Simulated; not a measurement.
Ta: space group P6_3/mmc (No. 194), a = 2.898 Å, b = 2.898 Å, c = 9.998 Å, α = 90.00°, β = 90.00°, γ = 120.00°. Origin: coordinates from a relaxation with the program, DFT, PBEsol, plane waves (420 eV) with PAW, scalar-relativistic; the starting structure was generated, so it need not be a known form of this composition. Forms under 0.4 % of the area are left out.

Q: Which faces does the BFDH rule predict for this crystal?

A: The forms computed, by share of the surface:

| form | faces | d (Å) | share of area (%) |
| --- | --- | --- | --- |
| {002} | 2 | 4.999 | 46.7 |
| {100} | 6 | 2.509 | 26.7 |
| {101} | 12 | 2.434 | 26.6 |

Widths along a, b and c stand as 1.00 : 1.00 : 0.43.

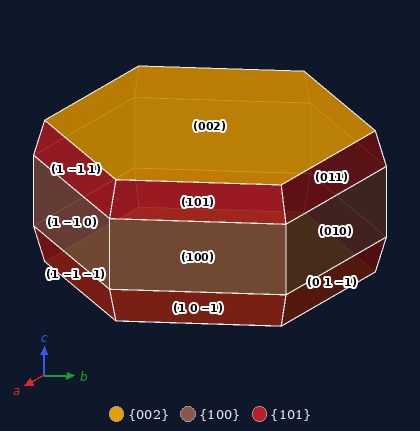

The computed shape, faces indexed. The rule is geometric and ignores bonding and growth conditions.

Timing: the PBEsol relaxation behind this (4 atoms in its input) took 20 s of wall time on 2 threads (processor not recorded). The program was a development build.
